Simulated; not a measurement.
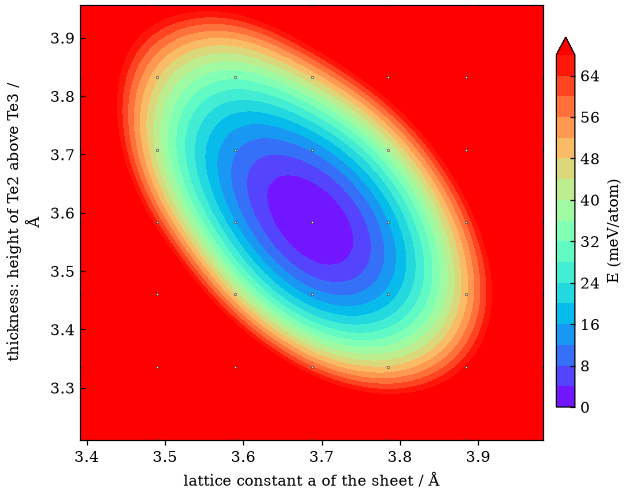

A two-dimensional sheet of TiTe₂ of the 1H type (3 atoms in the cell). The lattice constant and the thickness of a sheet are varied, nothing relaxed. Coordinates scanned: (1) lattice constant a of the sheet (both vectors scaled alike); (2) thickness: height of Te2 above Te3, all heights scaled alike. The scan uses a 7 × 7 grid. Points are written as (first, second). Energies are in meV/atom, from the lowest grid point. All numbers below come from an electronic-structure code, DFT PBE+D3(BJ), scalar-relativistic, plane waves, PAW. Settings: cutoff 420 eV, k-mesh 12×12×1, gaussian smearing 0.01 eV, no spin polarisation.

Drawn: filled contours, dots at the grid points, one colour for all values above the top of the scale. Between grid points the surface is interpolated.

Where is the minimum, and how stiff is the well along each coordinate?

The interpolated minimum is at the first coordinate ≈ 3.687 Å, the second coordinate ≈ 3.584 Å. The curvatures there are about 10 eV/Å² and 5.2 eV/Å², with a cross term of about 3.3 eV/Å² (per cell of 3 atoms). Round the minimum the valley is somewhat tilted: raising the first coordinate shifts the best value of the second coordinate downwards (coupling k₁₂/√(k₁₁k₂₂) about 0.5).

Cost: the run behind this (3 atoms in its input) took 8 min of wall time on one thread of AMD EPYC 9R14 (Zen 4). Launch command: `dft run input.yaml --threads 1 --pin off --max-ram 3072MiB --backend cpu --events-out ev --progress --plain --runs-dir out`. The host was shared with other jobs. The program was a development build.
